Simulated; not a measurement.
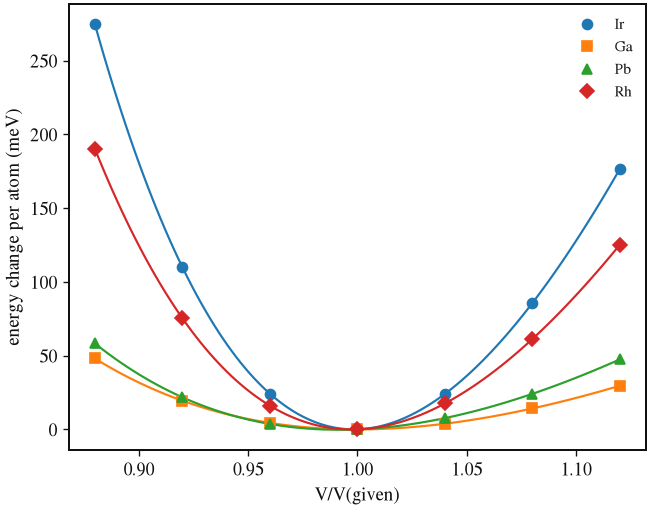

Plotted: energy change per atom against V/V(given), with one curve for each element, for Ga, Ir, Pb and Rh (all in space group P6_3/mmc (No. 194)).

Calculation: plane-wave DFT, scalar-relativistic PAW made under PBE with cores redone for the functional, no dispersion; the given relaxed cell is scaled uniformly, energy at zero smearing counts from the unscaled cell, pressure at the given Fermi-Dirac smearing is positive in compression. Level: RPBE, no spin polarisation.

- wave cutoff: 420 eV
- smearing width: 0.1 eV

Settings that differ: Ir: k mesh 15×15×8; Ga: k mesh 13×13×8; Pb: k mesh 11×11×6; Rh: k mesh 15×15×8; V(given) differs: Ir 14.76 Å³/atom, Ga 19.83 Å³/atom, Pb 33.19 Å³/atom, Rh 14.39 Å³/atom.

Q: Order the curves by fitted bulk modulus, smallest first.

A: Pb 35, Ga 42, Rh 236, Ir 327 GPa.

Timing: 28 timed runs behind this (RPBE equation of state) needed 1.1 to 3.7 s of wall time each (median 1.8 s), on 2 threads of Intel Xeon Platinum 8259CL (Skylake/Cascade Lake) or Intel Xeon Platinum 8488C (Sapphire Rapids). Shared hosts; development build.
